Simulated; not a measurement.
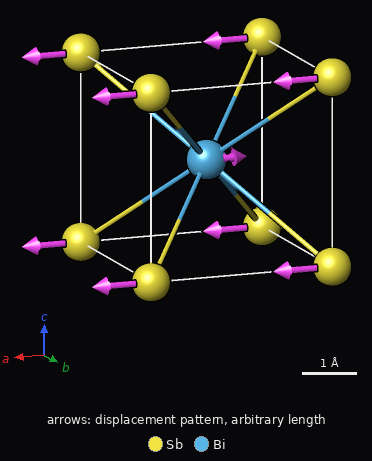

One vibrational mode of a crystal of BiSb (a generated structure) at a fixed volume at the zone centre. The pink arrows are the displacements of the atoms (eigenvector over the root of the mass), of arbitrary overall length and sign. A ball-and-stick model of the cell of the calculation, seen from a free direction.

Method: DFT LDA, scalar-relativistic, plane waves, PAW. (plane-wave cutoff 420 eV; k-point mesh 12 × 12 × 12; occupations fermi dirac; smearing width 0.15 eV; no spin polarisation)

The frequencies depend somewhat on the k-mesh and the smearing.

### What mode is this, and where does it lie in the spectrum?

This is the T₁u mode (triply degenerate; one member of the set is drawn) at 99 cm⁻¹, the only optical level, infrared-active by symmetry. The Sb sublattice moves against the Bi sublattice, along a; the kinetic energy is shared as Sb 63 %, Bi 37 %. In this calculation the crystal has no gap, so free carriers would screen its infrared response.

The LDA phonon run behind this took 50 s (wall time) on one thread of Intel Xeon Platinum 8259CL (Skylake/Cascade Lake), with a peak memory of 0.9 GiB. The host was shared with other jobs. The program was a development build.
